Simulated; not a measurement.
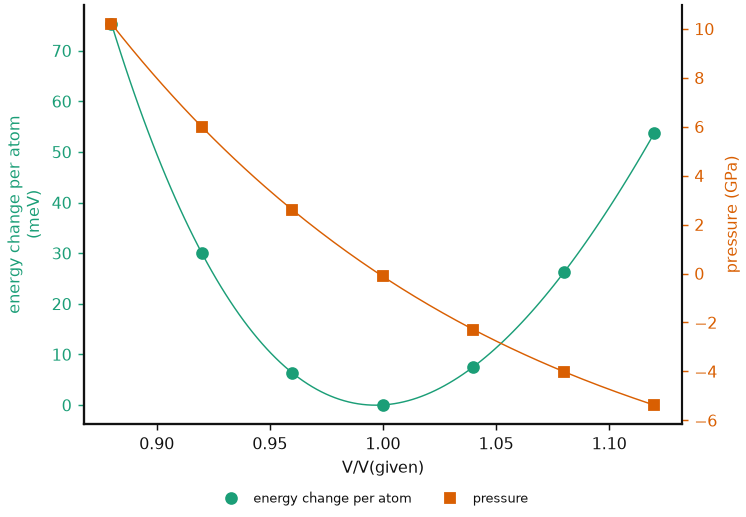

Plotted: energy change per atom and pressure against V/V(given) for Se, space group P6_3/mmc (No. 194).

Cell as given: a = 3.701 Å, b = 3.701 Å, c = 3.856 Å, α = 90.00°, β = 90.00°, γ = 120.00°; 2 atoms.

Calculation: plane-wave DFT, scalar-relativistic PAW made under PBE with cores redone for the functional, no dispersion; the given relaxed cell is scaled uniformly, energy at zero smearing counts from the unscaled cell, pressure at the given Fermi-Dirac smearing is positive in compression. Level: revPBE, no spin polarisation.

wave cutoff 420 eV; smearing width 0.1 eV; k mesh 11×11×9.

V(given) is 22.86 Å³/atom.

The numbers behind the figure:

```tsv
V/V(given)	energy change per atom (meV)	pressure (GPa)
0.88	75.31	10.21
0.92	30.02	5.99
0.96	6.33	2.60
1.00	0.00	-0.12
1.04	7.58	-2.29
1.08	26.26	-4.01
1.12	53.75	-5.38
```

Timing: 7 timed runs behind this (revPBE equation of state; inputs of 2 atoms) took 1.5 to 2.5 s of wall time each (median 1.8 s), on 2 threads (processor not recorded). The program was a development build.
